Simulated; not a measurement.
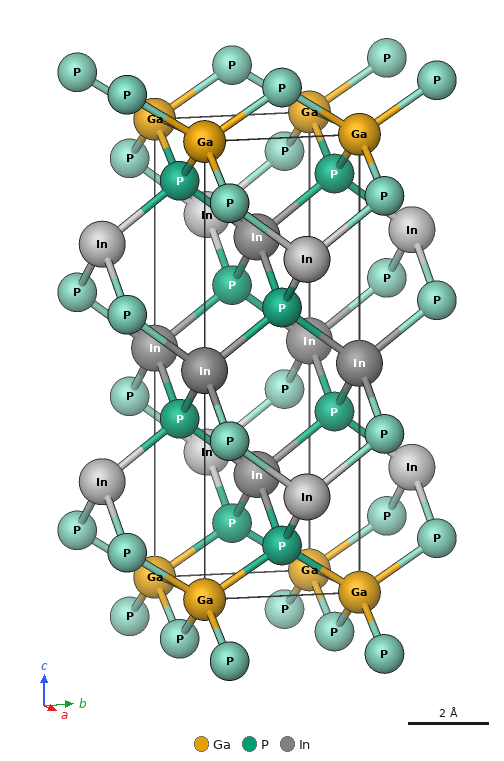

The figure gives a ball-and-stick picture of the atoms, viewed slightly off an axis. The parallelepiped is the conventional unit cell. Neighbours across the faces are drawn wherever a bond reaches them, in fainter colours.

In3GaP4, space group P-4m2 (No. 115), a = 4.089 Å, b = 4.089 Å, c = 11.633 Å, α = 90.00°, β = 90.00°, γ = 90.00°. The initial geometry was a structure type filled with these elements by a generator (whether the compound takes this form wasn't checked). Earlier steps of the study, as a rule a relaxation of our own, may have changed the cell and positions, so they can lie some per cent off the listed ones. The program was used for an electronic-structure calculation on it.

This one geometry was computed with an electronic-structure code (DFT, plane waves, PAW) at five levels of theory: PBE, PBE0, HSE06, r2SCAN and PBE with spin-orbit coupling. It was relaxed beforehand with r2SCAN.

### Which level gives the highest pressure at this volume, and what does that say about its equilibrium volume?

Highest: PBE (1.8 GPa) and PBE with spin-orbit coupling (1.8 GPa), which points to the largest equilibrium volume. Lowest, with the smallest volume: PBE0 (-0.2 GPa), HSE06 (0.0 GPa) and r2SCAN (0.0 GPa). Levels within 0.5 GPa of each other can't be told apart.

### How does the band gap change with the level of theory?

PBE with spin-orbit coupling: a gap of 0.69 eV, direct; PBE: a gap of 0.72 eV, direct; r2SCAN: a gap of 1.16 eV, direct; HSE06: a gap of 1.54 eV, direct; PBE0: a gap of 2.17 eV, direct.

### Collect the results in a table.

| level | cutoff (eV) | k-mesh of the run's cell | gap (eV) | pressure (GPa) |
| --- | --- | --- | --- | --- |
| PBE | 420 | 6×6×2 | 0.72 | 1.8 |
| PBE0 | 420 | 4×4×2 | 2.17 | -0.2 |
| HSE06 | 420 | 4×4×2 | 1.54 | 0.0 |
| r2SCAN | 500 | 6×6×2 | 1.16 | 0.0 |
| PBE with spin-orbit coupling | 420 | 6×6×2 | 0.69 | 1.8 |

Gaps are taken on the k-mesh, the band path or extra points of each run.

Timing: 5 timed runs behind this (inputs of 8 atoms) took 12 s to 1.9 min of wall time each (median 52 s), on 4 threads of Arm Neoverse V1. Of these: r2SCAN single point, 12 s; PBE band structure, 16 s; HSE06 single point, 1.9 min; PBE0 single point, 1.9 min. Launch command: `dft run input.yaml --threads 4 --pin off --max-ram 6451MiB --backend cpu --events-out ev --progress --plain --runs-dir out`. This isn't a like-for-like benchmark. The hosts were shared with other jobs. The program was a development build.
